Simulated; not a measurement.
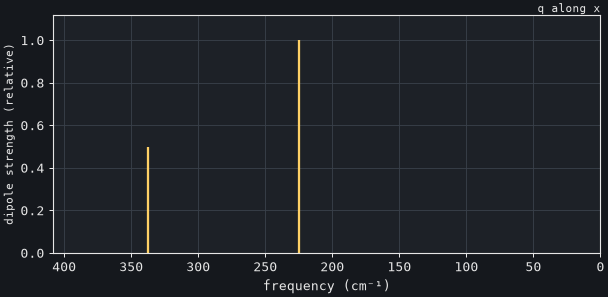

The picture above shows the polar optical modes, transverse and longitudinal, approaching the zone centre along x for Rb₂O, space group Fm-3m (No. 225) (cell built by us, not taken from a database). The spectrum is scaled to its strongest line.

Starting cell:
```
CELL_PARAMETERS angstrom
0.00000 3.20940 3.20940
3.20940 0.00000 3.20940
3.20940 3.20940 0.00000
ATOMIC_POSITIONS crystal
O 0.00000 0.00000 0.00000
Rb 0.25000 0.25000 0.25000
Rb 0.75000 0.75000 0.75000
```

Calculation: optical phonons of an insulator on the approach to the zone centre along x, y and z with the field of polar modes, imaginary frequencies are negative; plane waves with PAW datasets. Level: LDA, no spin polarisation.

| setting | value |
| --- | --- |
| wave cutoff | 420 eV |
| k mesh | 8×8×8 |
| occupations | fixed |
| pressure | 2.1 GPa |

**Which of the stronger lines are transverse and which longitudinal?**

The transverse (TO, twofold) lines lie at 225.1 and the longitudinal (LO) ones at 337.7 cm⁻¹, the same along x, y and z by the cubic symmetry.

Run time: the LDA phonon run behind this needed 2.3 min of wall time on one thread (processor not recorded). Command: `dft run input.yaml --threads 1 --pin off --max-ram 1228MiB --backend cpu --events-out ev --progress --plain --runs-dir out`. The program was a development build.
